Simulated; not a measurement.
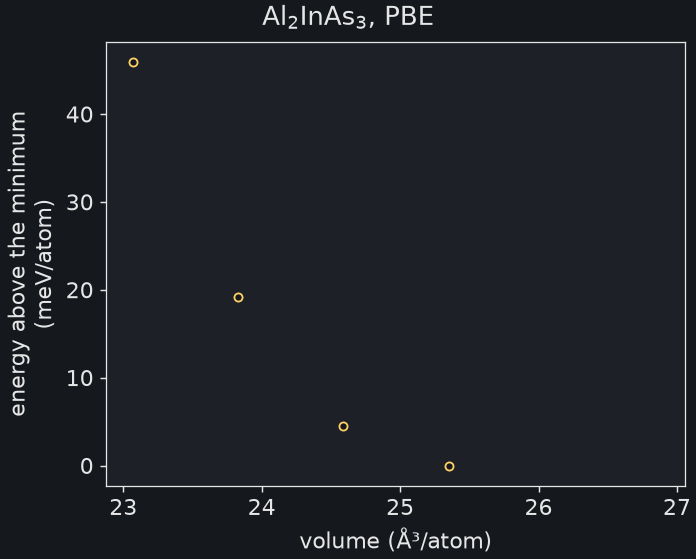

The picture above shows the energy above the minimum against volume for Al₂InAs₃, space group I-4m2 (No. 119) (cell built by us, not taken from a database).

Cell as given: a = 9.306 Å, b = 9.306 Å, c = 9.306 Å, α = 154.23°, β = 154.23°, γ = 36.76°; 6 atoms.

Method: third-order Birch-Murnaghan fit to density functional energies at scaled volumes of the given relaxed cell, shape and atoms relaxed at each volume (as far as symmetry leaves them free); energies count from the fitted minimum; plane waves with PAW datasets, Γ-centred k mesh. Level: PBE, no spin polarisation.

```
       setting     value
   wave cutoff    420 eV
        k mesh  10×10×10
   occupations  Gaussian
smearing width   0.02 eV
```

The points at volume 26.110 Å³/atom and 26.871 Å³/atom are left out of the plot. What values does the calculation give there?

| volume (Å³/atom) | energy above the minimum (meV/atom) |
| --- | --- |
| 26.110 | 4.1 |
| 26.871 | 15.5 |

Limits of the calculation: a crossing between the sampled k points may be missed.

Wall times with 6 atoms in the input, where recorded: PBE cell relaxation, 37 s; PBE fixed-volume relaxation (5 runs), 38 to 58 s each. They ran on 4 threads of Arm Neoverse V2. This isn't a like-for-like benchmark. The hosts were shared with other jobs. The program was a development build.
